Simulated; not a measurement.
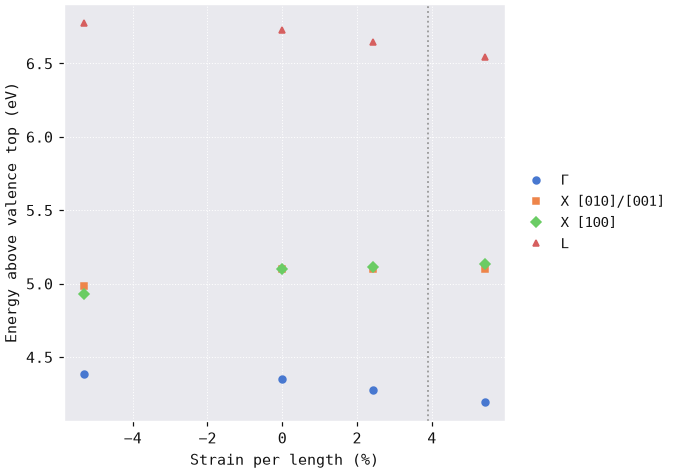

Lowest conduction level at each named k point, counted from the valence-band top at Γ. The names follow the standardised cell of this lattice; in reduced coordinates of the cell that was run, L is (0.5, 0.5, 0.5). One run is left out (dotted line).

System: rocksalt CsBr, space group Fm-3m (No. 225), 2 atoms in the primitive cell, relaxed with r2SCAN; unstrained, cubic a = 7.314 Å. The cell is strained along x with the other two lengths held; symmetry fixes the atoms. Points keep the names and reduced coordinates of the unstrained primitive cell. PBE, built-in PAW set, no spin polarisation, no spin-orbit coupling, 6×6×6 k mesh, 420 eV cutoff.

```csv
strain,Γ (eV),X [010]/[001] (eV),X [100] (eV),L (eV)
−5.31 %,4.39,4.98,4.93,6.78
0 %,4.35,5.10,5.10,6.72
+2.42 %,4.28,5.10,5.11,6.64
+5.43 %,4.19,5.10,5.13,6.55
```

> Estimate the values at +3.9 %.

Fits through the other points give 4.24 eV at Γ, 5.10 eV at X [010]/[001], 5.13 eV at X [100] and 6.60 eV at L (parabolas). The run itself gives 4.24, 5.10, 5.12 and 6.60 eV, within 0.01 eV of the estimates.

> How fast do the levels move with strain?

Straight lines through the points have slopes of −18 at Γ, +19 at X [100] and −21 at L (meV for each 1 % of strain). The points bend away from straight lines by up to 0.04 eV, so these are means over the range. No slope is given for X [010]/[001], where the curve bends too much.

The strain splits the threefold valence top at Γ, and levels count from its highest part. Spin-orbit coupling is left out, which matters for Cs and Br. LDA, GGA and most meta-GGA functionals understate gaps. The usual form of CsBr is CsCl-type.

Run times: 5 timed runs behind this (PBE single point; inputs of 2 atoms) took 0.73 to 5 s of wall time each (median 1.1 s), on 2 to 4 threads (processor not recorded). Launch command of the longest: `dft run input.yaml --threads 2 --pin off --max-ram 2211MiB --backend cpu --events-out ev --progress --plain --runs-dir out`. The program was a development build.
